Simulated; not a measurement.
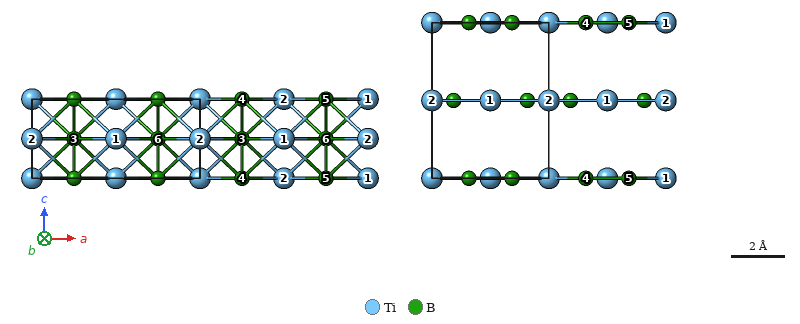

Two geometries of a crystal of TiB2 (a generated structure, set up in Immm) (coarse preliminary run), drawn at one scale. One is the start of a relaxation, the other its converged end. Style: ball-and-stick. Shown: the conventional cell (2 times the calculation's cell), repeated 2 × 1 × 1 with one cell outlined, along the b axis. Lengths and directions refer to the drawn axes.

Method: DFT PBE, scalar-relativistic, plane waves, PAW. (plane-wave cutoff 420 eV; k-point mesh 6 × 6 × 6; occupations gaussian; smearing width 0.1 eV; no spin polarisation; cell and atoms relaxed; force threshold 0.04 eV/Å; at most 70 steps)

Which of the two is the end point?

The left one is the relaxed one. The energy falls by 3607 meV per atom in 17 accepted moves (19 points after the start). Largest force component: 9.4 eV/Å at the start, 0.0044 eV/Å at the end. Pressure: 54.46 GPa at the start and 0.01 GPa at the end. The SCF was repeated twice at an unchanged geometry on a basis and grid sized afresh for the cell, which shifted the energy by 80.4 meV per atom at most. The largest moves relative to the cell, 0.49 Å, are those of B3, B4, B5 and B6. B5 goes along [3 −2 0]. Ti stays in place. The volume changes by −27.1 %, with a 4.481 → 6.438 Å (+43.7 %), b 5.268 → 5.251 Å (−0.3 %), c 5.969 → 3.037 Å (−49.1 %). Among the contacts that change: Ti1–Ti1 5.969 → 3.037 Å, B3–B6 1.653 → 3.219 Å, B3–B4 3.063 → 1.753 Å, Ti2–B3 3.493 → 2.380 Å. New near contacts form: B3–B4 (3.06 → 1.75 Å), B5–B6 (3.06 → 1.75 Å), Ti1–B3 (3.30 → 2.38 Å), Ti1–B4 (3.30 → 2.38 Å). Near contacts open: B3–B6 (1.65 → 3.22 Å), B4–B5 (1.65 → 3.22 Å), Ti1–Ti2 (2.24 → 3.22 Å). Bond angles that change, for instance: B3–Ti2–B6 57.8° → 85.2°, B3–Ti2–B5 122.2° → 94.8°, Ti1–B5–Ti2 72.2° → 85.2°. The space group (tolerance 0.01 Å) goes from Immm (No. 71) to P6/mmm (No. 191). The run took 110 s on 1 thread of Intel(R) Xeon(R) Processor @ 2.70GHz (shared host), peak memory 0.41 GiB.
